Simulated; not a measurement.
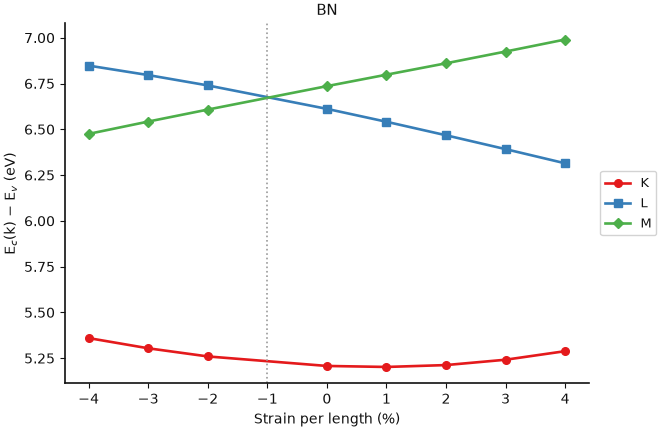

Lowest conduction level at each named k point, counted from the valence-band top at Γ. The names follow the standardised cell of this lattice; in reduced coordinates of the cell that was run, K is (0.333, 0.333, 0), L is (0.5, 0, 0.5) and M is (0.5, 0, 0). One run is left out (dotted line).

System: wurtzite BN, space group P6_3mc, 4 atoms in the cell, relaxed with r2SCAN; unstrained, a = 2.544 Å, c = 4.208 Å (hexagonal axes). The cell is strained along z with the other two lengths held, and the atoms are relaxed again with r2SCAN. Points keep the names and reduced coordinates of the unstrained primitive cell. Computed with an electronic-structure code: PBE, built-in PAW set, no spin polarisation, no spin-orbit coupling, 12×12×6 k mesh, 420 eV cutoff.

| strain | K (eV) | L (eV) | M (eV) |
| --- | --- | --- | --- |
| −4 % | 5.36 | 6.85 | 6.47 |
| −3 % | 5.30 | 6.80 | 6.54 |
| −2 % | 5.26 | 6.74 | 6.61 |
| 0 % | 5.21 | 6.61 | 6.74 |
| +1 % | 5.20 | 6.54 | 6.80 |
| +2 % | 5.21 | 6.47 | 6.86 |
| +3 % | 5.24 | 6.39 | 6.92 |
| +4 % | 5.29 | 6.31 | 6.99 |

> Estimate the values at −1 %.

Fits through the other points give 5.22 eV at K (a parabola), 6.68 eV at L (a parabola) and 6.67 eV at M (a straight line). The run itself gives 5.23, 6.68 and 6.67 eV, within 0.01 eV of the estimates.

> How fast do the levels move with strain?

Straight lines through the points have slopes of −67 at L and +64 at M (meV for each 1 % of strain). No slope is given for K, where the curve bends too much.

> Which of these conduction levels is lowest, and does that change?

The lowest is the one at K, over the whole range, so among these points the gap stays indirect.

LDA, GGA and most meta-GGA functionals understate gaps. The usual form of BN is layered hexagonal. Γ is left out: the lowest level there has a kink along the series, as when two levels cross.

Timing: 9 timed runs behind this (PBE single point; inputs of 4 atoms) took 1.1 to 4.5 s of wall time each (median 1.1 s), on 2 to 4 threads of AMD EPYC 7R13 (Zen 3) or Intel Xeon at 2.5 GHz (Skylake/Cascade Lake). Launch command of the longest: `dft run input.yaml --threads 4 --pin off --max-ram 4608MiB --backend cpu --events-out ev --progress --plain --runs-dir out`. The hosts were shared with other jobs. The program was a development build.
